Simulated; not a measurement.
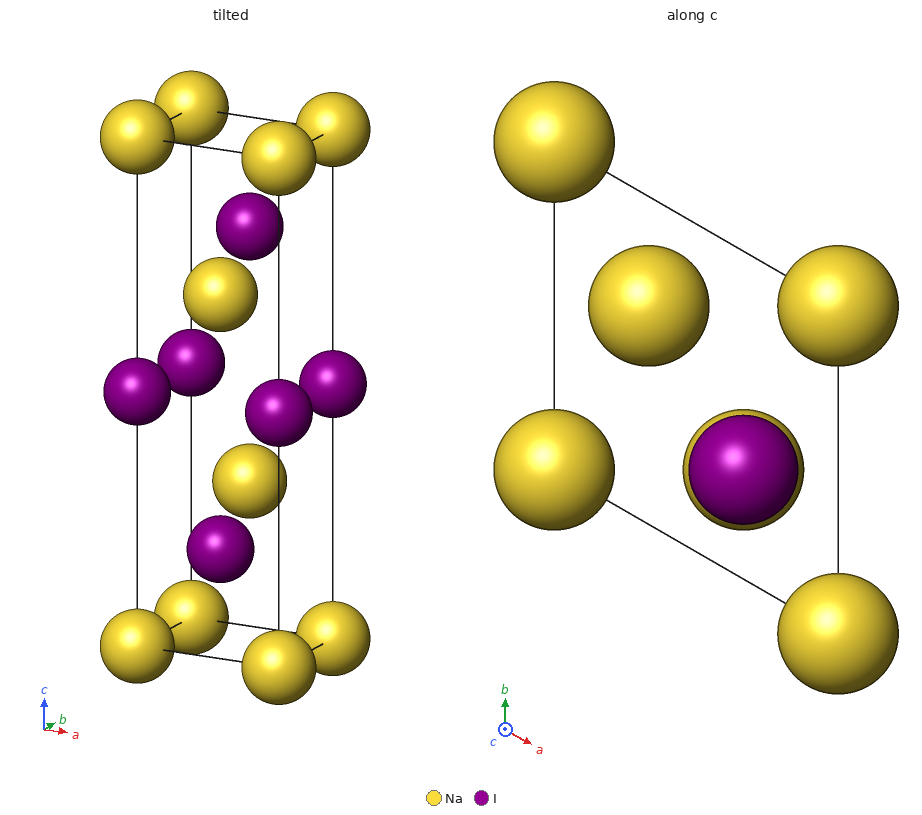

The crystal in a spheres-only representation, seen slightly off an axis and along the c axis. The parallelepiped is the conventional unit cell.

NaI, space group R-3m (No. 166), a = 4.568 Å, b = 4.568 Å, c = 11.636 Å, α = 90.00°, β = 90.00°, γ = 120.00°. The structure was taken from a structure type filled with these elements by a generator (whether the compound takes this form wasn't checked). The cell was then strained or its atoms displaced on purpose. A calculation with the program used it as input.

This one geometry was computed with an electronic-structure code (DFT, plane waves, PAW) at three levels of theory: r2SCAN, HSE06 and PBE. It was relaxed with r2SCAN and then strained.

Q: How does the band gap change with the level of theory?

A: PBE: a gap of 3.49 eV, direct; r2SCAN: a gap of 4.26 eV, direct; HSE06: a gap of 4.51 eV, direct.

Q: Collect the results in a table.

A:
| level | cutoff (eV) | k-mesh of the run's cell | gap (eV) | pressure (GPa) |
| --- | --- | --- | --- | --- |
| r2SCAN | 500 | 8×8×8 | 4.26 | -0.6 |
| HSE06 | 420 | 6×6×6 | 4.51 | -0.4 |
| PBE | 420 | 8×8×8 | 3.49 | -0.1 |

Gaps are taken on the k-mesh or band path of each run.

Wall time of the runs with 2 atoms in the input: PBE single point, 2.6 s; r2SCAN single point, 6 s; HSE06 single point, 73 s. They ran on 2 threads of Arm Neoverse V2. This isn't a like-for-like benchmark. The hosts were shared with other jobs. The program was a development build.
